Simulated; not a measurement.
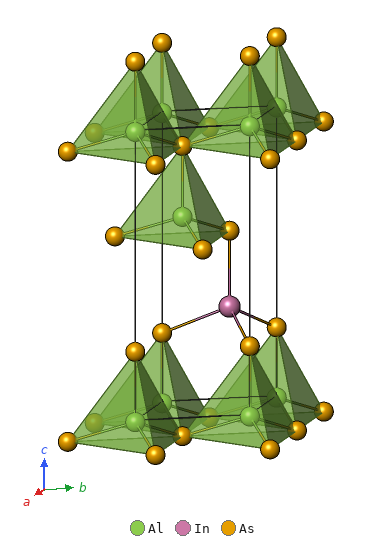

Polyhedral representation of a periodic structure, projected slightly off an axis. Lines trace the edges of the conventional unit cell. Some neighbours outside the box are added.

Al2InAs3, space group P3m1 (No. 156), a = 4.113 Å, b = 4.113 Å, c = 10.091 Å, α = 90.00°, β = 90.00°, γ = 120.00°. It goes back to a structure type filled with these elements by a generator (whether the compound takes this form wasn't checked). Earlier steps of the study, as a rule a relaxation of our own, may have changed the cell and positions, so they can lie some per cent off the listed ones. The program was used for an electronic-structure calculation on it.

This one geometry was computed with an electronic-structure code (DFT, plane waves, PAW) at five levels of theory: PBE with spin-orbit coupling, PBE, PBE0, HSE06 and r2SCAN. It was relaxed beforehand with r2SCAN.

Which level gives the highest pressure at this volume, and what does that say about its equilibrium volume?

Answer. Highest: PBE with spin-orbit coupling (1.9 GPa) and PBE (2.0 GPa), which points to the largest equilibrium volume. Lowest, with the smallest volume: PBE0 (0.0 GPa), HSE06 (0.1 GPa) and r2SCAN (0.0 GPa). Levels within 0.5 GPa of each other can't be told apart.

How does the band gap change with the level of theory?

Answer. PBE with spin-orbit coupling: a gap of 0.73 eV, direct; PBE: a gap of 0.84 eV, direct; r2SCAN: a gap of 1.38 eV, direct; HSE06: a gap of 1.64 eV, direct; PBE0: a gap of 2.25 eV, direct.

Collect the results in a table.

Answer.
| level | cutoff (eV) | k-mesh of the run's cell | gap (eV) | pressure (GPa) |
| --- | --- | --- | --- | --- |
| PBE with spin-orbit coupling | 420 | 12×12×4 | 0.73 | 1.9 |
| PBE | 420 | 12×12×4 | 0.84 | 2.0 |
| PBE0 | 420 | 6×6×2 | 2.25 | 0.0 |
| HSE06 | 420 | 6×6×2 | 1.64 | 0.1 |
| r2SCAN | 500 | 12×12×4 | 1.38 | 0.0 |

Gaps are taken on the k-mesh, the band path or extra points of each run.

Cost: 5 timed runs behind this (inputs of 6 atoms) needed 4.8 to 64 s of wall time each (median 21 s), on 4 threads of AMD EPYC 9B45 (Zen 5). Of these: PBE band structure, 4.8 s; r2SCAN single point, 6.4 s; HSE06 single point, 61 s; PBE0 single point, 64 s. Launch command: `dft run input.yaml --threads 4 --pin off --max-ram 6451MiB --backend cpu --events-out ev --progress --plain --runs-dir out`. This isn't a like-for-like benchmark. The hosts were shared, so the times are rough. The program was a development build.
